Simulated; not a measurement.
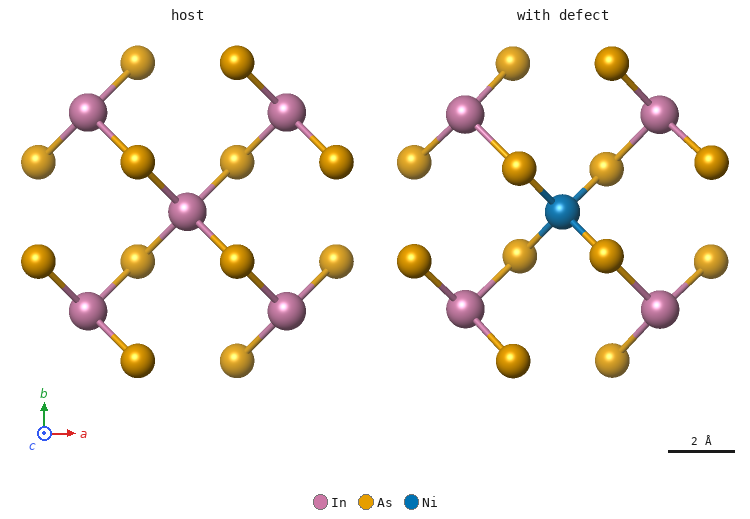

Left: perfect InAs. Right: the same region with one point defect, after relaxing the atoms in a supercell of 64 sites. A ball-and-stick model of the atoms within 6.0 Å of one point, in a slice 5.0 Å thick across the line of sight, seen along the c axis.

The calculation used DFT, PBEsol, PAW, plane waves. Set-up: plane-wave cutoff 420 eV; k-point mesh 1 × 1 × 1; mesh shifted by (0.25, 0.25, 0.25); collinear spin. Fermi-Dirac smearing of 0.01 eV. The axes drawn are those of the host's conventional cell.

**Which defect is it?**

An indium atom is replaced by nickel.

The charge state of the cell is 0.

**How does the lattice respond?**

In the host the In atom has 4 As at 2.64 Å; the Ni atom ends with 4 As at 2.30 to 2.32 Å. Of the host's atoms, an arsenic atom moves furthest from its site, by 0.34 Å. The cell's net moment is 1.00 μB.

The PBEsol relaxation behind this (64 atoms in its input) took 14 s (wall time) on one NVIDIA GB200 GPU, with 8 threads of Arm Neoverse V2. The machine was shared with other jobs. The program was a development build.
